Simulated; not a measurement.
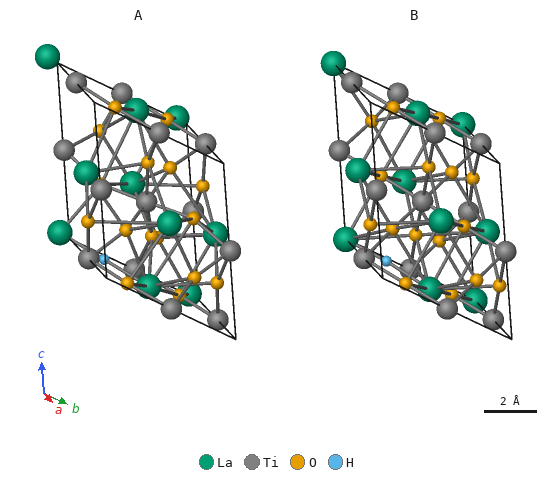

Two geometries of a defect cell of composition La$_{4}$Ti$_{4}$HO$_{12}$, drawn at one scale. One is the start of a relaxation, the other its converged end. The picture is a ball-and-stick view of the cell of the calculation, seen slightly off an axis.

The calculation used an electronic-structure code, DFT PBE, scalar-relativistic, plane waves, PAW. Set-up: plane-wave cutoff 420 eV; k-point mesh 4 × 4 × 4; occupations gaussian; smearing width 0.05 eV; mesh shifted by (0.5, 0.5, 0.5); no spin polarisation; atoms relaxed in a fixed cell; force threshold 0.03 eV/Å; at most 40 steps.

Q: Which of the two is the end point?

A: Structure A is the relaxed one. Atoms near the defect were shaken at random by about 0.05 Å in each direction, so part of the fall in energy undoes that. A La atom moves most: 0.51 Å roughly along [−1 −1 0]. Largest moves by element: La 0.51 Å, O 0.49 Å, H 0.28 Å, Ti 0.04 Å. The cell stays as it was. Near-neighbour distances that change, for instance: La–O 2.731 → 3.589 Å, La–O 2.757 → 3.585 Å, La–O 2.817 → 3.589 Å, La–O 2.758 → 3.166 Å. Near contacts open, among them: La–O (2.73 → 3.58 Å), La–O (2.73 → 3.59 Å), La–O (2.76 → 3.59 Å). Bond angles that change, for instance: Ti–O–Ti 177.1° → 154.1°, La–O–Ti 89.1° → 111.2°, Ti–O–Ti 175.7° → 154.3°. The energy falls by 1.566 eV per cell of the calculation in 7 geometry steps. Largest force component: 1.7 eV/Å at the start, 0.024 eV/Å at the end.

Limits of the set-up: the cell has an odd number of electrons but was run without spin polarisation; the periodic images lie only 6.8 Å apart, so the values are limited by the cell's size.

Cost: the PBE relaxation behind this (21 atoms in its input) took 2.8 min of wall time on 8 threads of Arm Neoverse V2, with a peak memory of 1.7 GiB. The command was `dft run input.yaml --threads 8 --pin off --max-ram 14336MiB --backend cpu --events-out ev --progress --plain --runs-dir out`. The host was shared with other jobs. The program was a development build.
